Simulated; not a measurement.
**Run report: WSe2, single-point calculation (part 2 of 2)**

WSe2 (3 atoms in the cell); density functional or hybrid calculation with the settings of its input, plane waves, no spin polarisation; cutoff 420 eV, 4×4×4 k-mesh, Fermi–Dirac smearing of 0.02 eV. The structure was built on a prototype by a generator. The geometry comes from this level: r2scan-rvv10. It belongs to a series of runs on one base structure; here: hamiltonian.xc.exx = 0.4 0.2078.

Geometry of the input (Å; fractional positions):
```
1.6433  0.9488  6.4973
-1.6433  0.9488  6.4973
0.0000  -1.8975  6.4973
W  0.0000  0.0000  0.0000
Se 0.2463  0.2463  0.2463
Se 0.7537  0.7537  0.7537
```

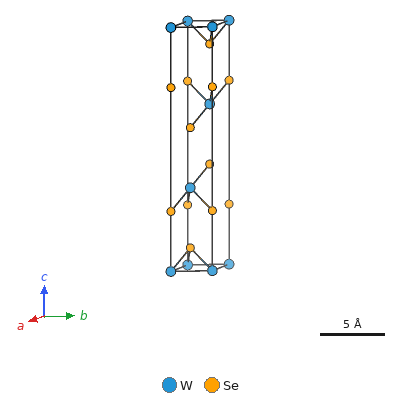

The structure (ball-and-stick view of the cell 3 times as large as that of the calculation, set on its symmetry axes, seen slightly off an axis).

Log, continued:
```
SCF iter   1: F=—  HF=-21329.721119 eV  |F-HF|=—  |Δ(HF+E_count)|=         —  Δρ=3.80e-5  dr2=2.71e-6  ethr=1.38e-7  ⟨swp⟩=2.8  Hψ=715  notcnv=0
preconditioner: auto → none  [insulator: Δε(μ)=0.098 eV  Ē_g=10.165 eV  σ=0.020 eV  W_gap=0.72  n_scr=22 (ndim 8)  ℏωp=20.2 eV  f_vac=0.031  D(μ)=2.71/eV (n_scr^D=28)]
SCF iter   2: F=—  HF=-21329.721121 eV  |F-HF|=—  |Δ(HF+E_count)|=   1.66e-6  Δρ=3.90e-5  dr2=3.24e-6  ethr=2.68e-9  ⟨swp⟩=4.0  Hψ=865  notcnv=0
SCF iter   3: F=—  HF=-21329.721121 eV  |F-HF|=—  |Δ(HF+E_count)|=   2.72e-7  Δρ=4.16e-5  dr2=4.02e-6  ethr=2.68e-9  ⟨swp⟩=3.5  Hψ=757  notcnv=0
SCF iter   4: F=—  HF=-21329.721122 eV  |F-HF|=—  |Δ(HF+E_count)|=   1.32e-6  Δρ=1.55e-5  dr2=4.04e-7  ethr=2.68e-9  ⟨swp⟩=3.4  Hψ=820  notcnv=0
SCF iter   5: F=—  HF=-21329.721122 eV  |F-HF|=—  |Δ(HF+E_count)|=   1.41e-7  Δρ=6.41e-6  dr2=5.69e-8  ethr=5.70e-10  ⟨swp⟩=3.5  Hψ=772  notcnv=0
SCF iter   6: F=—  HF=-21329.721122 eV  |F-HF|=—  |Δ(HF+E_count)|=   1.74e-8  Δρ=1.76e-6  dr2=7.52e-9  ethr=8.08e-11  ⟨swp⟩=3.2  Hψ=830  notcnv=0
SCF iter   7: F=—  HF=-21329.721122 eV  |F-HF|=—  |Δ(HF+E_count)|=   1.48e-9  Δρ=9.70e-7  dr2=1.62e-9  ethr=1.07e-11  ⟨swp⟩=3.2  Hψ=755  notcnv=0
SCF iter   8: F=-21329.721122 eV  HF=-21329.721122 eV  |F-HF|=1.24e-10  |Δ(HF+E_count)|=  1.09e-11  Δρ=2.37e-7  dr2=1.37e-10  ethr=2.31e-12  ⟨swp⟩=4.0  Hψ=845  notcnv=0
SCF 5 converged in 8 iterations: F = -21329.721122 eV  dr2 = 1.37e-10
  Residual-converged pass: ⟨swp⟩=3.8  Hψ=853  notcnv=0  max |occ|·‖R‖ = 2.6e-7 eV (tolerance 2.7e-7 eV)  dr2=1.37e-10  dr2_onsite=2.35e-11  max |Δocc| = 2.8e-13
hybrid outer 4: dexx = +9.602e-6 eV, tail = 7.66e-8 eV, Δε = 3.40e-3 eV (about 4.59e-4 eV left of the loop's levels), ΔF = 3.77e-3 eV/Å (tail 6.02e-4)
Exchange kernel: α = 0.4000, screened, ω = 0.2078 Å⁻¹, Wigner–Seitz truncation, v(0) = 1010.1242 eV·Å³, q-mesh 4×4×4, nearest image of the exchange supercell L = 13.15 Å, pair-density grid 20×20×45, without the augmentation charges, whose exchange is taken in its separable form by FFT convolution over the k-point mesh (the finest that the files' search goes to), smooth part of the exact exchange by density-matrix convolution
Frozen-core exchange: fock
iter 1 solved again at ethr=9.56e-7 eV; its pass at ethr=1.00e-1 eV (dr2=4.40e-4 eV) is discarded
SCF iter   1: F=—  HF=-21329.721134 eV  |F-HF|=—  |Δ(HF+E_count)|=         —  Δρ=5.66e-4  dr2=4.81e-4  ethr=9.56e-7  ⟨swp⟩=2.2  Hψ=1055  notcnv=0
preconditioner: auto → none  [insulator: Δε(μ)=0.077 eV  Ē_g=10.168 eV  σ=0.020 eV  W_gap=0.65  n_scr=22 (ndim 8)  ℏωp=20.2 eV  f_vac=0.031  D(μ)=2.83/eV (n_scr^D=28)]
SCF iter   2: F=—  HF=-21329.721417 eV  |F-HF|=—  |Δ(HF+E_count)|=   2.82e-4  Δρ=1.05e-3  dr2=3.03e-3  ethr=9.56e-7  ⟨swp⟩=3.8  Hψ=835  notcnv=0  recentre
iter 3 solved again at ethr=2.55e-8 eV; its pass at ethr=9.56e-7 eV (dr2=1.17e-5 eV) is discarded
SCF iter   3: F=—  HF=-21329.721062 eV  |F-HF|=—  |Δ(HF+E_count)|=   3.55e-4  Δρ=1.32e-4  dr2=9.35e-5  ethr=2.55e-8  ⟨swp⟩=2.2  Hψ=1445  notcnv=0
SCF iter   4: F=—  HF=-21329.721059 eV  |F-HF|=—  |Δ(HF+E_count)|=   2.82e-6  Δρ=2.29e-5  dr2=9.31e-5  ethr=2.55e-8  ⟨swp⟩=2.4  Hψ=664  notcnv=0
SCF iter   5: F=—  HF=-21329.721123 eV  |F-HF|=—  |Δ(HF+E_count)|=   6.44e-5  Δρ=2.75e-4  dr2=1.69e-4  ethr=2.40e-10  ⟨swp⟩=4.8  Hψ=1276  notcnv=0
SCF iter   6: F=—  HF=-21329.721104 eV  |F-HF|=—  |Δ(HF+E_count)|=   1.90e-5  Δρ=1.08e-5  dr2=8.81e-6  ethr=2.40e-10  ⟨swp⟩=4.9  Hψ=1278  notcnv=0
SCF iter   7: F=—  HF=-21329.721117 eV  |F-HF|=—  |Δ(HF+E_count)|=   1.26e-5  Δρ=1.08e-4  dr2=2.47e-5  ethr=1.35e-10  ⟨swp⟩=4.0  Hψ=1035  notcnv=0
SCF iter   8: F=—  HF=-21329.721114 eV  |F-HF|=—  |Δ(HF+E_count)|=   2.53e-6  Δρ=3.15e-6  dr2=3.25e-6  ethr=1.35e-10  ⟨swp⟩=5.0  Hψ=1090  notcnv=0
Mixer restart at iter 8: flushing history
SCF iter   9: F=—  HF=-21329.721119 eV  |F-HF|=—  |Δ(HF+E_count)|=   5.02e-6  Δρ=6.62e-5  dr2=9.22e-6  ethr=1.68e-11  ⟨swp⟩=4.9  Hψ=1221  notcnv=0
SCF iter  10: F=—  HF=-21329.721125 eV  |F-HF|=—  |Δ(HF+E_count)|=   5.75e-6  Δρ=1.08e-4  dr2=3.06e-5  ethr=1.68e-11  ⟨swp⟩=5.0  Hψ=1473  notcnv=0  recentre
SCF iter  11: F=—  HF=-21329.721120 eV  |F-HF|=—  |Δ(HF+E_count)|=   5.11e-6  Δρ=4.53e-5  dr2=4.85e-6  ethr=1.68e-11  ⟨swp⟩=5.0  Hψ=1454  notcnv=0
SCF iter  12: F=—  HF=-21329.721122 eV  |F-HF|=—  |Δ(HF+E_count)|=   1.63e-6  Δρ=1.48e-5  dr2=5.51e-7  ethr=1.68e-11  ⟨swp⟩=5.1  Hψ=1367  notcnv=0
SCF iter  13: F=-21329.721122 eV  HF=-21329.721122 eV  |F-HF|=4.25e-9  |Δ(HF+E_count)|=   4.38e-7  Δρ=3.37e-6  dr2=1.43e-8  ethr=1.68e-11  ⟨swp⟩=4.9  Hψ=1259  notcnv=0
SCF 6 converged in 13 iterations: F = -21329.721122 eV  dr2 = 1.43e-8
  Residual-converged pass: ⟨swp⟩=2.0  Hψ=470  notcnv=0  max |occ|·‖R‖ = 6.5e-6 eV (tolerance 6.7e-6 eV)  dr2=1.43e-8  dr2_onsite=2.29e-10  max |Δocc| = 2.7e-12
hybrid outer 1: dexx = +1.479e-4 eV, tail = 1.56e-6 eV
Exchange kernel: α = 0.4000, screened, ω = 0.2078 Å⁻¹, Wigner–Seitz truncation, v(0) = 1010.1242 eV·Å³, q-mesh 4×4×4, nearest image of the exchange supercell L = 13.15 Å, pair-density grid 20×20×45, without the augmentation charges, whose exchange is taken in its separable form by FFT convolution over the k-point mesh (the finest that the files' search goes to), smooth part of the exact exchange by density-matrix convolution
Frozen-core exchange: fock
SCF iter   1: F=—  HF=-21329.721122 eV  |F-HF|=—  |Δ(HF+E_count)|=         —  Δρ=6.22e-6  dr2=2.00e-8  ethr=1.70e-8  ⟨swp⟩=2.5  Hψ=709  notcnv=0
preconditioner: auto → none  [insulator: Δε(μ)=0.101 eV  Ē_g=10.166 eV  σ=0.020 eV  W_gap=0.73  n_scr=22 (ndim 8)  ℏωp=20.2 eV  f_vac=0.031  D(μ)=2.72/eV (n_scr^D=28)]
SCF iter   2: F=—  HF=-21329.721122 eV  |F-HF|=—  |Δ(HF+E_count)|=   2.08e-8  Δρ=6.66e-6  dr2=7.28e-8  ethr=3.58e-11  ⟨swp⟩=4.1  Hψ=1053  notcnv=0
SCF iter   3: F=—  HF=-21329.721122 eV  |F-HF|=—  |Δ(HF+E_count)|=   1.49e-9  Δρ=3.93e-6  dr2=5.18e-9  ethr=3.58e-11  ⟨swp⟩=3.3  Hψ=752  notcnv=0
SCF iter   4: F=-21329.721122 eV  HF=-21329.721122 eV  |F-HF|=3.09e-10  |Δ(HF+E_count)|=   5.34e-9  Δρ=1.07e-6  dr2=4.66e-10  ethr=8.48e-12  ⟨swp⟩=3.2  Hψ=842  notcnv=0
SCF 7 converged in 4 iterations: F = -21329.721122 eV  dr2 = 4.66e-10
  Residual-converged pass: ⟨swp⟩=3.9  Hψ=984  notcnv=0  max |occ|·‖R‖ = 2.6e-7 eV (tolerance 2.7e-7 eV)  dr2=4.74e-10  dr2_onsite=5.36e-11  max |Δocc| = 1.1e-12
hybrid outer 2: dexx = +5.416e-8 eV, tail = 1.72e-9 eV, Δε = 2.30e-4 eV (about 3.28e-5 eV left of the loop's levels), ΔF = 2.04e-4 eV/Å (tail 2.19e-4)
exact exchange: an outer loop of this run ended on a state whose frontier levels can be filled otherwise, and a further loop was made from that state with electrons moved between them. It converged no lower than the two loops' stops tell apart, in 17 SCF iterations, so its state is not used
Exchange kernel: α = 0.4000, screened, ω = 0.2078 Å⁻¹, Wigner–Seitz truncation, v(0) = 1010.1242 eV·Å³, q-mesh 4×4×4, nearest image of the exchange supercell L = 13.15 Å, pair-density grid 20×20×45, without the augmentation charges, whose exchange is taken in its separable form by FFT convolution over the k-point mesh (the finest that the files' search goes to), smooth part of the exact exchange by density-matrix convolution
Frozen-core exchange: fock
iter 1 solved again at ethr=1.95e-5 eV; its pass at ethr=1.00e-1 eV (dr2=8.99e-3 eV) is discarded
SCF iter   1: F=—  HF=-21329.721908 eV  |F-HF|=—  |Δ(HF+E_count)|=         —  Δρ=2.55e-3  dr2=9.82e-3  ethr=1.95e-5  ⟨swp⟩=2.2  Hψ=1055  notcnv=0
preconditioner: auto → none  [insulator: Δε(μ)=0.114 eV  Ē_g=10.161 eV  σ=0.020 eV  W_gap=0.88  n_scr=22 (ndim 8)  ℏωp=20.2 eV  f_vac=0.031  D(μ)=0.92/eV (n_scr^D=2)]
SCF iter   2: F=—  HF=-21329.725650 eV  |F-HF|=—  |Δ(HF+E_count)|=   3.74e-3  Δρ=4.30e-3  dr2=5.49e-2  ethr=1.95e-5  ⟨swp⟩=3.4  Hψ=883  notcnv=0  recentre
iter 3 solved again at ethr=6.00e-7 eV; its pass at ethr=1.95e-5 eV (dr2=2.76e-4 eV) is discarded
SCF iter   3: F=—  HF=-21329.720423 eV  |F-HF|=—  |Δ(HF+E_count)|=   5.23e-3  Δρ=6.91e-4  dr2=4.43e-4  ethr=6.00e-7  ⟨swp⟩=2.1  Hψ=1485  notcnv=0
SCF iter   4: F=—  HF=-21329.720598 eV  |F-HF|=—  |Δ(HF+E_count)|=   1.75e-4  Δρ=6.12e-4  dr2=1.15e-3  ethr=6.00e-7  ⟨swp⟩=3.1  Hψ=781  notcnv=0  recentre
SCF iter   5: F=—  HF=-21329.720733 eV  |F-HF|=—  |Δ(HF+E_count)|=   1.36e-4  Δρ=4.79e-4  dr2=1.04e-3  ethr=6.00e-7  ⟨swp⟩=3.0  Hψ=700  notcnv=0
SCF iter   6: F=—  HF=-21329.720938 eV  |F-HF|=—  |Δ(HF+E_count)|=   2.05e-4  Δρ=1.65e-4  dr2=1.02e-4  ethr=6.00e-7  ⟨swp⟩=3.5  Hψ=773  notcnv=0
SCF iter   7: F=—  HF=-21329.721060 eV  |F-HF|=—  |Δ(HF+E_count)|=   1.21e-4  Δρ=6.77e-5  dr2=1.78e-5  ethr=5.75e-8  ⟨swp⟩=4.0  Hψ=867  notcnv=0
SCF iter   8: F=-21329.721115 eV  HF=-21329.721121 eV  |F-HF|=5.85e-6  |Δ(HF+E_count)|=   6.12e-5  Δρ=1.21e-4  dr2=9.69e-6  ethr=1.41e-8  ⟨swp⟩=4.2  Hψ=1096  notcnv=0
SCF iter   9: F=-21329.721119 eV  HF=-21329.721121 eV  |F-HF|=1.39e-6  |Δ(HF+E_count)|=   3.80e-7  Δρ=4.18e-5  dr2=2.87e-6  ethr=1.41e-8  ⟨swp⟩=3.1  Hψ=782  notcnv=0
SCF iter  10: F=-21329.721120 eV  HF=-21329.721122 eV  |F-HF|=1.37e-6  |Δ(HF+E_count)|=   1.09e-6  Δρ=3.13e-5  dr2=1.87e-6  ethr=3.37e-9  ⟨swp⟩=3.5  Hψ=742  notcnv=0
SCF iter  11: F=-21329.721122 eV  HF=-21329.721122 eV  |F-HF|=3.08e-8  |Δ(HF+E_count)|=   5.78e-8  Δρ=6.31e-6  dr2=4.15e-8  ethr=3.12e-9  ⟨swp⟩=3.0  Hψ=713  notcnv=0
SCF 8 converged in 11 iterations: F = -21329.721122 eV  dr2 = 4.15e-8
  Residual-converged pass: ⟨swp⟩=3.5  Hψ=907  notcnv=0  max |occ|·‖R‖ = 6.5e-6 eV (tolerance 6.7e-6 eV)  dr2=3.93e-8  dr2_onsite=9.23e-9  max |Δocc| = 5.3e-10
hybrid outer 1: dexx = +2.915e-3 eV, tail = 3.02e-5 eV
Exchange kernel: α = 0.4000, screened, ω = 0.2078 Å⁻¹, Wigner–Seitz truncation, v(0) = 1010.1242 eV·Å³, q-mesh 4×4×4, nearest image of the exchange supercell L = 13.15 Å, pair-density grid 20×20×45, without the augmentation charges, whose exchange is taken in its separable form by FFT convolution over the k-point mesh (the finest that the files' search goes to), smooth part of the exact exchange by density-matrix convolution
Frozen-core exchange: fock
SCF iter   1: F=—  HF=-21329.721122 eV  |F-HF|=—  |Δ(HF+E_count)|=         —  Δρ=1.20e-5  dr2=1.19e-7  ethr=3.28e-7  ⟨swp⟩=2.5  Hψ=708  notcnv=0
SCF iter   2: F=—  HF=-21329.721122 eV  |F-HF|=—  |Δ(HF+E_count)|=   2.58e-7  Δρ=1.28e-5  dr2=4.58e-7  ethr=2.45e-10  ⟨swp⟩=4.0  Hψ=1225  notcnv=0
SCF iter   3: F=—  HF=-21329.721122 eV  |F-HF|=—  |Δ(HF+E_count)|=   3.84e-8  Δρ=4.35e-6  dr2=7.24e-9  ethr=2.45e-10  ⟨swp⟩=3.1  Hψ=742  notcnv=0
SCF iter   4: F=—  HF=-21329.721122 eV  |F-HF|=—  |Δ(HF+E_count)|=   2.67e-9  Δρ=2.23e-6  dr2=6.97e-9  ethr=1.04e-11  ⟨swp⟩=3.8  Hψ=811  notcnv=0
SCF iter   5: F=—  HF=-21329.721122 eV  |F-HF|=—  |Δ(HF+E_count)|=   1.64e-9  Δρ=8.10e-7  dr2=1.47e-9  ethr=1.04e-11  ⟨swp⟩=3.2  Hψ=789  notcnv=0
SCF iter   6: F=-21329.721122 eV  HF=-21329.721122 eV  |F-HF|=1.46e-11  |Δ(HF+E_count)|=  1.09e-10  Δρ=3.22e-7  dr2=6.64e-11  ethr=2.70e-12  ⟨swp⟩=3.4  Hψ=736  notcnv=0
SCF 9 converged in 6 iterations: F = -21329.721122 eV  dr2 = 6.64e-11
  Residual-converged pass: ⟨swp⟩=3.8  Hψ=938  notcnv=0  max |occ|·‖R‖ = 2.5e-7 eV (tolerance 2.7e-7 eV)  dr2=6.45e-11  dr2_onsite=4.09e-12  max |Δocc| = 4.2e-12
```

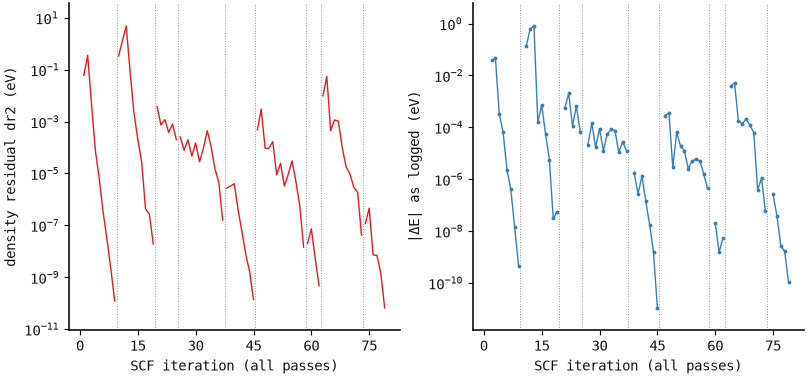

Convergence of the self-consistent field: density residual dr2 and size of the energy change against the SCF iteration. The run starts with a semilocal functional; after that each stretch between dotted lines is one SCF of the hybrid functional between two exact rebuilds of the exchange operator by the outer loop. Early passes are stopped at a loose threshold. The 9 passes take 4 to 13 iterations each, 79 in all.

```
hybrid outer 2: dexx = +1.001e-7 eV, tail = 5.20e-9 eV, Δε = 1.19e-3 eV (about 6.37e-5 eV left of the loop's levels), ΔF = 1.55e-3 eV/Å (tail 4.70e-4)
exact exchange: an outer loop of this run ended on a state whose frontier levels can be filled otherwise, and a further loop was made from that state with electrons moved between them. It converged no lower than the two loops' stops tell apart, in 17 SCF iterations, so its state is not used
hybrid SCF converged: 4 outer / 36 inner (+9 warm-up), last move |dexx| = 9.60e-6 eV, tail = 7.66e-8 eV
Stability not checked: this state was not tested for a lower state beside it, because the functional holds exact exchange (a hybrid, or Hartree-Fock), whose exchange loop this test does not read (fock_operator; see scf.lower_state_search)
Free energy (F): -21329.721122 eV
Frozen-core exchange: fock
Harris-Foulkes:  -21329.721122 eV  (|F-HF|=1.24e-10)
Internal energy: -21329.717387 eV  (E = F + TS)
E sigma→0 (E₀):  -21329.719255 eV
Entropy (-TS):   -0.003735 eV (-1.245 meV/atom)
Fermi energy:    13.296825 eV
--- Per-component energies (eV) ---
  E_band       = -1047.137868
  E_kinetic    = 683.319464
  E_local      = -5619.660421  (includes V_loc(G=0)·N_el)
  E_nonlocal   = -1189.174051
  E_hartree    = 2700.382335
  E_xc         = -322.532110
  E_vxc        = -293.985666  (∫ρ·V_xc dr)
  E_exx        = -283.211284  (= α·E_x^exact, valence–valence)
  E_paw        = -12254.354007  (= ΣΔE_a)
  E_vpaw       = 538.022161  (= ΣTr[D̂ρ^β])
  E_aug_tail   = -0.001250  (compensation charges beyond the density's cutoff)
  E_ewald      = -5036.436726
  E_core_change = -8.049339  (= ΣΔE_core)
  E_smearing   = -0.003735  (= −TS)
  E_closure    = -0.000000  (closes the sum)
  Σ components = -21329.721122   (vs F -21329.721122, Δ=0.00e0)
--- Forces (eV/Å), atoms counted from 1 ---
  atom   1  W     -0.00000000    -0.00000000    -0.00000000
  atom   2  Se     0.00000000    -0.00000000     0.25362250
  atom   3  Se    -0.00000000     0.00000000    -0.25362250
  max |Σ_I F_I| component: 1.81e-19 eV/Å
--- Stress (GPa, compression-positive) ---
       -4.010447       0.000000       0.000000
        0.000000      -4.010447       0.000000
        0.000000       0.000000      -1.903323
  P = ⅓ Tr σ = -3.3081 GPa (-33.081 kbar)
--- Band table (eV; the first three rows and the last of 13) ---
  k-point 0: bands = ["-68.0408", "-41.8459", "-41.8459", "-41.8455", "-41.8455", "-41.8202", "-41.8202", "-41.8194", "-41.8194", "-41.8099", "-41.8091", "-30.0903", "-29.9193", "-29.9193", "-5.2806", "-3.4955", "4.0088", "8.9204", "8.9204", "10.6455", "11.2865", "12.1952", "12.1952", "13.4869", "13.4869", "17.5960", "17.5960"]
  k-point 1: bands = ["-68.0321", "-41.8458", "-41.8455", "-41.8433", "-41.8430", "-41.8216", "-41.8205", "-41.8202", "-41.8199", "-41.8085", "-41.8079", "-30.0969", "-30.0572", "-29.9601", "-4.2045", "-3.1032", "5.3606", "7.1409", "7.8061", "9.0017", "10.1528", "10.9727", "11.0392", "14.0557", "14.7620", "16.9933", "17.2823"]
  k-point 2: bands = ["-68.0234", "-41.8462", "-41.8451", "-41.8407", "-41.8406", "-41.8227", "-41.8210", "-41.8208", "-41.8204", "-41.8070", "-41.8069", "-30.2696", "-30.0216", "-29.9986", "-3.0388", "-2.1859", "4.2832", "6.2086", "6.6953", "8.3532", "9.1476", "10.4643", "11.2862", "15.4384", "16.2327", "17.3896", "17.7157"]
  k-point 12: bands = ["-68.0408", "-41.8458", "-41.8458", "-41.8456", "-41.8456", "-41.8199", "-41.8199", "-41.8198", "-41.8198", "-41.8095", "-41.8094", "-30.0906", "-29.9193", "-29.9193", "-4.9524", "-4.0261", "5.3897", "7.7752", "8.9635", "8.9635", "12.2123", "12.2123", "12.6021", "13.2655", "13.2655", "17.8081", "17.8081"]
```

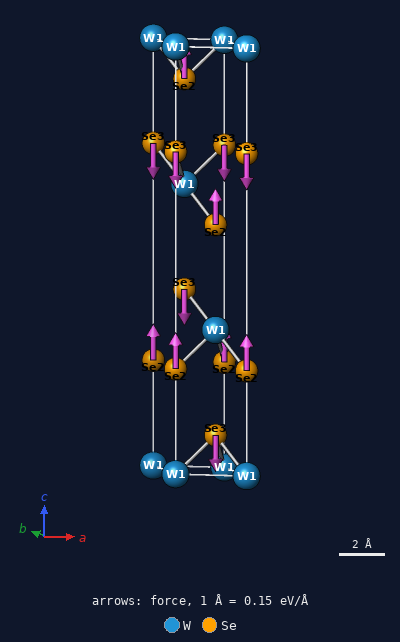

Forces on the atoms as pink arrows (ball-and-stick view of the cell 3 times as large as that of the calculation, set on its symmetry axes, seen slightly off an axis; atoms are numbered from 1 in the order of the input). The largest act on Se2, Se3 (0.25 eV/Å). 

Key numbers:

```json
{"quantity": "outcome", "value": "converged"}
{"quantity": "space group (tolerance 0.01 Å)", "value": "R-3m (166)"}
{"quantity": "electrons treated", "value": "46"}
{"quantity": "free energy", "value": "−21329.7211 eV"}
{"quantity": "Fermi energy", "value": "13.297 eV"}
{"quantity": "band gap", "value": "none (metallic)"}
{"quantity": "pressure", "value": "−3.31 GPa"}
{"quantity": "largest force (length of the vector)", "value": "0.254 eV/Å"}
{"quantity": "wall time", "value": "1.7 min (CPU time 5.6 min)"}
{"quantity": "peak memory", "value": "1.1 GiB"}
```

Settings noted for this run: hamiltonian.xc.exx = 0.4 0.2078. The program warns: the exchange loop's threshold is looser than advised for the stress; the SCF threshold is looser than advised for the printed stress. Spin–orbit coupling is left out, which matters for W. The k-point mesh may be coarse for a cell of this size, so the results may not be converged.
